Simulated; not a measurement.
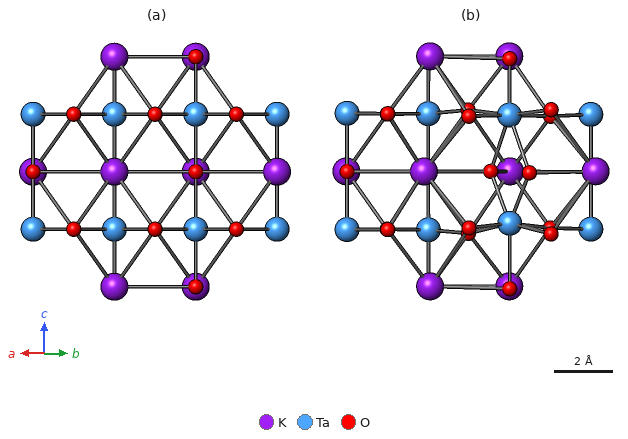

Left: perfect KTaO$_{3}$. Right: the same region with one point defect, after relaxing the atoms in a supercell of 40 sites. Style: ball-and-stick. Shown: the atoms within 5.4 Å of one point, in a slice 5.0 Å thick across the line of sight, along [110].

Theory: DFT, PBEsol, PAW, plane waves. Settings: plane-wave cutoff 420 eV; k-point mesh 1 × 1 × 1; mesh shifted by (0.25, 0.25, 0.25); collinear spin. Fermi-Dirac smearing of 0.01 eV. A uniform background neutralises the charged cell. The axes drawn are those of the host's conventional cell.

Which defect is it?

An extra oxygen atom is put between the host's atoms (an interstitial).

The charge state of the cell is −1.

How does the lattice respond?

The O atom starts at a place that has, in the undisturbed host, about 4 O at 1.99 to 2.00 Å, 2 K at 1.99 Å around it and ends with 1 O at 1.90 Å, 2 Ta at 2.03 to 2.16 Å. Of the host's atoms, an oxygen atom moves furthest from its site, by 0.97 Å. The O atom itself moves about 1.06 Å from where it was put, the exact value depending on how a shift of the host is counted. The cell's net moment is 1.00 μB.

Limits of the set-up: the periodic images lie only 8.0 Å apart, so the values are limited by the cell's size; the cell is charged, on a uniform background, and energies carry no finite-size correction.

Cost: the PBEsol relaxation behind this (41 atoms in its input) took 93 s (wall time) on 7 threads of Arm Neoverse V2. The command was `dft run in.yaml --threads 7 --pin off --max-ram 13300MiB --runs-dir r --events-out ev --progress --plain`. The machine was shared, so the time is rough. The program was a development build.
